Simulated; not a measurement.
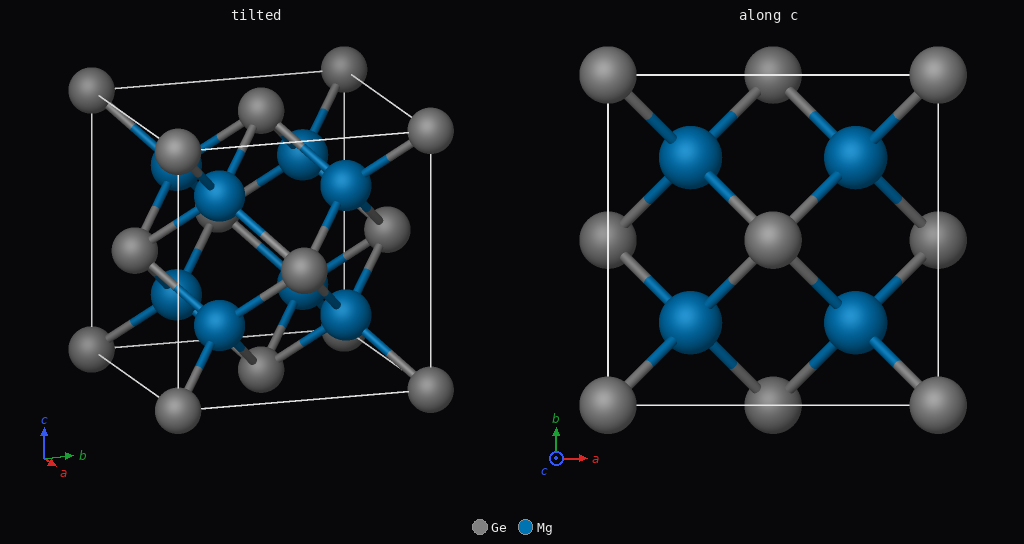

View slightly off an axis and along the c axis, drawn as a ball-and-stick model. Thin lines show the conventional unit cell, with boundary atoms drawn in all their periodic places.

Mg₂Ge, antifluorite, space group Fm-3m (No. 225), a = 6.112 Å, b = 6.112 Å, c = 6.112 Å, α = 90.00°, β = 90.00°, γ = 90.00°. The structure comes from a structure type filled with these elements by a generator (whether the compound takes this form wasn't checked). The cell was then strained or its atoms displaced on purpose. It was run through an electronic-structure code as a DFT input.

This one geometry was computed with an electronic-structure code (DFT, plane waves, PAW) at three levels of theory: r2SCAN, HSE06 and r2SCAN with spin-orbit coupling. It was relaxed with r2SCAN and then strained.

> How does the band gap change with the level of theory?

r2SCAN with spin-orbit coupling: a gap of 0.26 eV, indirect; r2SCAN: a gap of 0.33 eV, indirect; HSE06: a gap of 0.41 eV, indirect.

> Collect the results in a table.

| level | cutoff (eV) | k-mesh of the run's cell | gap (eV) | pressure (GPa) |
| --- | --- | --- | --- | --- |
| r2SCAN | 500 | 8×8×8 | 0.33 | 8.8 |
| HSE06 | 420 | 6×6×6 | 0.41 | 9.2 |
| r2SCAN with spin-orbit coupling | 500 | 8×8×8 | 0.26 | 8.8 |

Gaps are taken on the k-mesh, the band path or extra points of each run.

Time and hardware: 3 timed runs behind this (inputs of 3 atoms) took 2.2 to 22 s of wall time each, on 2 threads of AMD EPYC 7R13 (Zen 3), plus one NVIDIA H100 GPU for 2 of the runs. Of these: r2SCAN single point, 2.2 s on 2 threads; HSE06 single point, 22 s on one NVIDIA H100 GPU, with 2 threads. This isn't a like-for-like benchmark. The hosts were shared, and the program was a development build.
